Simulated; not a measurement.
**Run report: Bi2TeSe2, band-structure calculation (part 2 of 2)**

Continued. System: Bi2TeSe2 (5 atoms in the cell). Method: DFT, HSE06, plane waves, PAW, no spin polarisation; cutoff 420 eV, 4×4×4 k-mesh, fixed occupations. The structure was built on a prototype by a generator; it need not be a known phase. The geometry comes from this level: r2scan-rvv10 (a point of a series of strains).

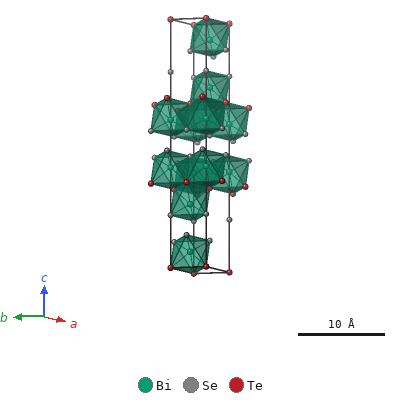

Fig. 1: The structure (polyhedral view of the cell 3 times as large as that of the calculation, set on its symmetry axes, seen at an oblique angle; polyhedra are completed across the faces of the cell).

### Output, continued
```
--- Per-component energies (eV) ---
  E_band       = -1431.263390
  E_kinetic    = 1013.827872
  E_local      = -9322.539916  (includes V_loc(G=0)·N_el)
  E_nonlocal   = -376.682312
  E_hartree    = 4271.698481
  E_xc         = -510.976075
  E_vxc        = -471.641173  (∫ρ·V_xc dr)
  E_exx        = -251.103638  (= α·E_x^exact, valence–valence)
  E_paw        = -29697.542394  (= ΣΔE_a)
  E_vpaw       = -315.415032  (= ΣTr[D̂ρ^β])
  E_aug_tail   = -0.002191  (compensation charges beyond the density's cutoff)
  E_ewald      = -7852.119188
  E_core_change = -2.019766  (= ΣΔE_core)
  E_smearing   = -0.000000  (= −TS)
  E_closure    = -0.000000  (closes the sum)
  Σ components = -42727.459127   (vs F -42727.459127, Δ=0.00e0)
--- Forces (eV/Å), atoms counted from 1 ---
  atom   1  Bi     0.00000000     0.00000000    -0.00133390
  atom   2  Bi     0.00000000    -0.00000000     0.00133390
  atom   3  Se     0.00000000    -0.00000000     0.18886607
  atom   4  Se     0.00000000     0.00000000    -0.18886607
  atom   5  Te    -0.00000000    -0.00000000    -0.00000000
  max |Σ_I F_I| component: 2.10e-30 eV/Å
--- Stress (GPa, compression-positive) ---
       -0.028206       0.000000       0.000000
        0.000000      -0.028206      -0.000000
        0.000000      -0.000000       0.033151
  P = ⅓ Tr σ = -0.0078 GPa (-0.078 kbar)
--- Band table (eV; the first three rows and the last of 13) ---
  k-point 0: bands = ["-42.8388", "-42.8388", "-42.8387", "-42.8387", "-42.8190", "-42.8190", "-42.8186", "-42.8186", "-42.8102", "-42.8101", "-30.2701", "-30.2568", "-30.2568", "-30.1974", "-30.1974", "-16.7573", "-16.7573", "-16.7551", "-16.7551", "-16.7374", "-16.7358", "-16.7286", "-16.7286", "-16.7278", "-16.7278", "-6.9871", "-6.4991", "-4.4768", "-1.9347", "-0.4485", "6.1801", "6.1897", "6.2296", "6.2296", "6.3807", "6.3807", "7.6579", "7.6579", "8.2717", "9.4554", "10.1183", "10.1183", "11.1664", "11.4990"]
  k-point 1: bands = ["-42.8388", "-42.8387", "-42.8387", "-42.8386", "-42.8191", "-42.8190", "-42.8187", "-42.8186", "-42.8101", "-42.8100", "-30.2696", "-30.2571", "-30.2569", "-30.1973", "-30.1963", "-16.7673", "-16.7647", "-16.7521", "-16.7497", "-16.7345", "-16.7327", "-16.7284", "-16.7264", "-16.7244", "-16.7235", "-6.4218", "-6.0157", "-4.0963", "-2.3675", "-1.1952", "4.0525", "4.4981", "5.1923", "5.3633", "5.7452", "6.5835", "7.2680", "7.4559", "7.8714", "10.1052", "10.5537", "10.9033", "11.8490", "12.1168"]
  k-point 2: bands = ["-42.8388", "-42.8387", "-42.8387", "-42.8385", "-42.8191", "-42.8190", "-42.8187", "-42.8185", "-42.8101", "-42.8100", "-30.2691", "-30.2575", "-30.2570", "-30.1972", "-30.1952", "-16.7776", "-16.7748", "-16.7503", "-16.7471", "-16.7375", "-16.7356", "-16.7212", "-16.7191", "-16.7169", "-16.7163", "-5.4394", "-5.3337", "-3.7768", "-3.1782", "-2.2705", "2.6737", "4.6502", "4.7039", "4.9388", "5.0298", "5.3225", "6.2378", "7.3485", "7.7911", "9.7071", "10.7123", "11.8272", "12.0223", "12.7163"]
  k-point 12: bands = ["-42.8388", "-42.8388", "-42.8387", "-42.8387", "-42.8190", "-42.8190", "-42.8186", "-42.8186", "-42.8102", "-42.8101", "-30.2701", "-30.2568", "-30.2568", "-30.1974", "-30.1974", "-16.7572", "-16.7572", "-16.7551", "-16.7551", "-16.7372", "-16.7360", "-16.7287", "-16.7287", "-16.7277", "-16.7277", "-6.8134", "-6.7424", "-4.2521", "-2.3252", "-0.1512", "5.6105", "6.1945", "6.1945", "6.4421", "6.4421", "6.7919", "7.5879", "7.5879", "8.0953", "9.5929", "10.4060", "10.4060", "11.0693", "11.1790"]
```

### File rho_z.tsv
```
# z_ang	rho[e/angstrom^3]
# format = dft-planar-average/11
# lattice	2.116977349	1.222237442	9.930503331
# lattice	-2.116977349	1.222237442	9.930503331
# lattice	0.000000000	-2.444474884	9.930503331
# sites	5
# site	83	0.000000000	0.000000000	12.047838703
# site	83	0.000000000	0.000000000	17.743671289
# site	34	0.000000000	0.000000000	6.307494990
# site	34	0.000000000	0.000000000	23.484015002
# site	52	0.000000000	0.000000000	0.000000000
0.000000	4.911058e-1
0.340898	4.806776e-1
0.681796	4.592756e-1
1.022694	4.536994e-1
1.363592	4.899964e-1
1.704490	5.640468e-1
2.045389	6.298334e-1
2.386287	6.349154e-1
2.727185	5.778309e-1
3.068083	5.064244e-1
3.408981	4.604290e-1
3.749879	4.458405e-1
4.090777	4.522271e-1
4.431675	4.669692e-1
4.772573	4.794159e-1
5.113471	4.839756e-1
5.454369	4.794159e-1
5.795267	4.669692e-1
6.136166	4.522271e-1
6.477064	4.458405e-1
6.817962	4.604290e-1
7.158860	5.064244e-1
7.499758	5.778309e-1
7.840656	6.349154e-1
8.181554	6.298334e-1
8.522452	5.640468e-1
8.863350	4.899964e-1
9.204248	4.536994e-1
9.545146	4.592756e-1
9.886044	4.806776e-1
```

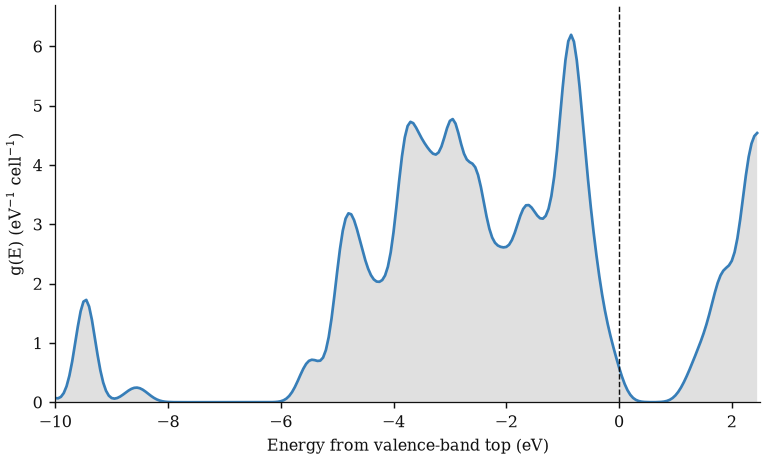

Fig. 2: Density of states (the curve is built from the levels of the k mesh with Gaussians 0.4 eV wide, which also blur the band edges), with energies from the valence-band top. There is a gap of 1.18 eV on the k-point mesh. Small ripples come from the finite k-point mesh.

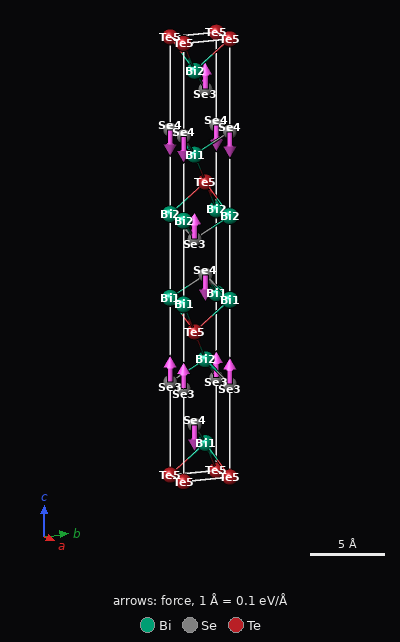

Fig. 3: Forces on the atoms as pink arrows (ball-and-stick view of the cell 3 times as large as that of the calculation, set on its symmetry axes, seen slightly off an axis; atoms are numbered from 1 in the order of the input); the smallest are left out. The largest act on Se3, Se4 (0.19 eV/Å). The geometry is not a stationary point of this energy.

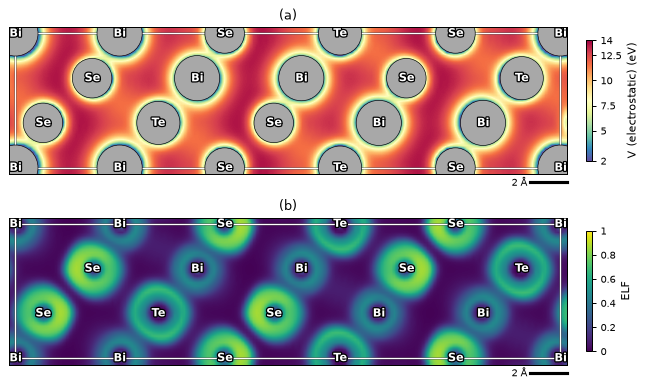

Fig. 4: (a) electrostatic potential energy of an electron; (b) electron localisation function on the (110) plane of the conventional cell. Grey discs, where drawn, cover atomic cores. Atoms in the plane: Bi, Se and Te. Bi–Se (2.87 Å): the ELF peaks at about 0.80 in the valence shell of Se, 0.9 Å from its nucleus, and drops to about 0.30 between the two atoms. Bi–Te (3.23 Å): the ELF peaks at about 0.65 in the valence shell of Te, 1.3 Å from its nucleus, and drops to about 0.30 between the two atoms. The strong features right at Bi lie inside the PAW spheres (semicore, d or f shells) and say nothing about bonding. Outside the cores the potential energy rises away from the atoms and is highest about 1.9 Å from the nearest atoms; outside the discs it spans about 11 eV, and its zero is arbitrary. The fields are those of the smooth PAW valence density.

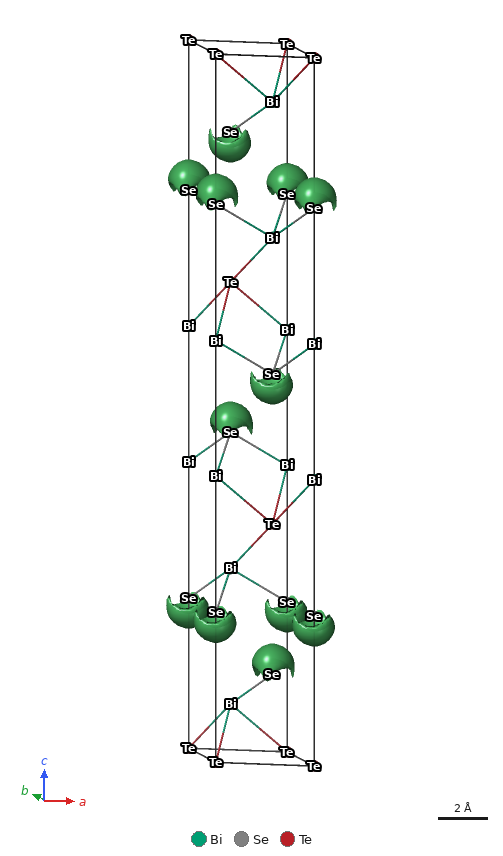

Fig. 5: Isosurface of the ELF at 0.8 (green), seen slightly off an axis. Core shells and regions of very low density are left out. Sticks mark near contacts. The outline is the cell set on symmetry axes. Values along some short contacts: Bi–Se (2.87 Å): the ELF peaks at about 0.80 in the valence shell of Se, 0.9 Å from its nucleus, and drops to about 0.30 between the two atoms. Bi–Te (3.23 Å): the ELF peaks at about 0.65 in the valence shell of Te, 1.3 Å from its nucleus, and drops to about 0.30 between the two atoms.

This output came from the following input.

### Input
```yaml
crystal:
  lattice:
    - [2.1169773488, 1.2222374422, 9.9305033307]
    - [-2.1169773488, 1.2222374422, 9.9305033307]
    - [0.0, -2.4444748844, 9.9305033307]
  atoms:
    - { symbol: Bi, position: [0.4044051042, 0.4044051042, 0.4044051042] }
    - { symbol: Bi, position: [0.5955948958, 0.5955948958, 0.5955948958] }
    - { symbol: Se, position: [0.211721225, 0.211721225, 0.211721225] }
    - { symbol: Se, position: [0.788278775, 0.788278775, 0.788278775] }
    - { symbol: Te, position: [0.0, 0.0, 0.0] }
kpoints:
  mp_grid: { grid: [4, 4, 4] }
  band_path:
    path:
      - [0.0, 0.0, 0.0]
      - [0.5, 0.5, 0.5]
      - [0.8232343563, 0.1767656437, 0.5]
      - [0.5, -0.1767656437, 0.1767656437]
      - [0.5, 0.0, 0.0]
      - [0.3383828219, -0.3383828219, 0.0]
      - [0.6616171781, 0.0, 0.3383828219]
      - [0.5, 0.0, 0.5]
    npoints: 1
hamiltonian:
  xc: hse06
scf:
  occupations: { method: fixed }
  n_extra_bands: 5
output:
  forces: true
  stress: true
  eigenvalues: true
  write_density: true
  write_potential: true
  elf: true
  volumetric_format: npy
```

Run as:
```bash
dft run input.yaml --threads 4 --pin off --max-ram 4608MiB --backend cpu --events-out ev --progress --plain --runs-dir out
```

### Results in brief

| quantity | value |
| --- | --- |
| outcome | converged |
| space group (tolerance 0.01 Å) | R-3m (166) |
| electrons treated | 78 |
| free energy | −42727.4591 eV |
| Fermi energy | 8.272 eV |
| gap on the k-point mesh | 1.18 eV |
| pressure | −0.01 GPa |
| largest force (length of the vector) | 0.189 eV/Å |
| hardware | 4 threads of Intel Xeon @ 2.70GHz, 189 GiB of memory available, shared host |
| wall time | 4.1 min (CPU time 14 min) |
| peak memory | 3.4 GiB |

### Notes

The program warns: the exchange loop's threshold is looser than advised for the stress; the SCF threshold is looser than advised for the printed stress. Spin–orbit coupling is left out, which matters for Bi.
